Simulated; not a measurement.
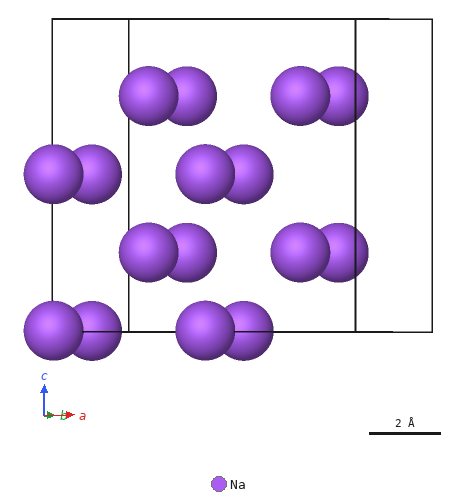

Starting frame of a dynamics run of a 16-atom cell of Na. The cell was cut from the bcc crystal. Style: spheres-only. Shown: the simulation cell, from a free direction.

Method: DFT PBE, scalar-relativistic, plane waves, PAW.

The input:
```yaml
accuracy: low
crystal:
  lattice:
    - [8.863454, 0.0, 0.0]
    - [0.0, 8.863454, 0.0]
    - [0.0, 0.0, 8.863454]
  atoms:
    - { symbol: Na, position: [0.0, 0.0, 0.0] }
    - { symbol: Na, position: [0.5, 0.0, 0.0] }
    - { symbol: Na, position: [0.0, 0.5, 0.0] }
    - { symbol: Na, position: [0.0, 0.0, 0.5] }
    - { symbol: Na, position: [0.25, 0.25, 0.25] }
    - { symbol: Na, position: [0.5, 0.5, 0.0] }
    - { symbol: Na, position: [0.5, 0.0, 0.5] }
    - { symbol: Na, position: [0.75, 0.25, 0.25] }
    - { symbol: Na, position: [0.0, 0.5, 0.5] }
    - { symbol: Na, position: [0.25, 0.75, 0.25] }
    - { symbol: Na, position: [0.25, 0.25, 0.75] }
    - { symbol: Na, position: [0.5, 0.5, 0.5] }
    - { symbol: Na, position: [0.75, 0.75, 0.25] }
    - { symbol: Na, position: [0.75, 0.25, 0.75] }
    - { symbol: Na, position: [0.25, 0.75, 0.75] }
    - { symbol: Na, position: [0.75, 0.75, 0.75] }
basis:
  ecutwfc: 420.0
kpoints:
  mp_grid: { grid: [1, 1, 1] }
hamiltonian:
  xc: pbe
scf:
  occupations: { method: fermi_dirac, width: 0.11 }
  lower_state_search: "off"
md:
  timestep: 3.0
  n_steps: 300
  ensemble: nve
  temperature: 2600.0
  initial_velocities: maxwell_boltzmann
  seed: 795322
```

Run as
```bash
dft run input.yaml --threads 1 --pin off --max-ram 3072MiB --backend cpu --events-out ev --progress --plain --runs-dir out
```

Predict how the run goes.

Answer. Over the second half the temperature averages 1164 K (spread ±169 K). The first frame carries almost no forces, so kinetic energy first flows into potential energy: the temperature drops from 2600 to 1082 K within 63 fs, and without a thermostat its mean stays below the start. The potential energy in the second half lies on average 174 meV per atom above the first frame. In the second half of the run the atoms are, in the root-mean-square, this far from where they began (common drift taken out): Na 3.21 Å. That is a large part of the typical shortest distance between atoms in the first frame, about 3.8 Å and still growing: the atoms leave their places as in a liquid, so the crystal loses its order. The total energy stays between −0.056 and 0.19 meV per atom of its start. A straight-line fit has a slope that amounts to −0.0014 meV per atom over 900 fs (under 0.1 % of the mean kinetic energy), and the ripple about it is 0.1 % of the kinetic energy's fluctuation. With a drift under 2 % and a ripple under 7 %, the integration is accurate.

Along the run (each row but the first and the last is the mean over the interval that it begins):

| time (fs) | potential energy (meV/atom) | T (K) |
| --- | --- | --- |
| 0.0 | 0.0 | 2600 |
| 111.0 | 152.3 | 1343 |
| 222.0 | 153.9 | 1331 |
| 333.0 | 165.3 | 1236 |
| 444.0 | 155.0 | 1321 |
| 555.0 | 190.1 | 1032 |
| 666.0 | 177.8 | 1134 |
| 777.0 | 172.4 | 1178 |
| 888.0 | 163.0 | 1255 |

The paths of the atoms:

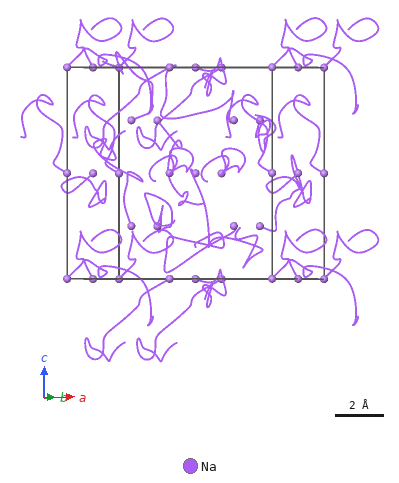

Limits of the set-up: the k-point mesh may be coarse for a cell with partly filled bands; the program's low-accuracy preset was used.

The run took 7.5 min on 1 thread of Intel(R) Xeon(R) 6975P-C (Granite Rapids) (shared host), peak memory 0.7 GiB.
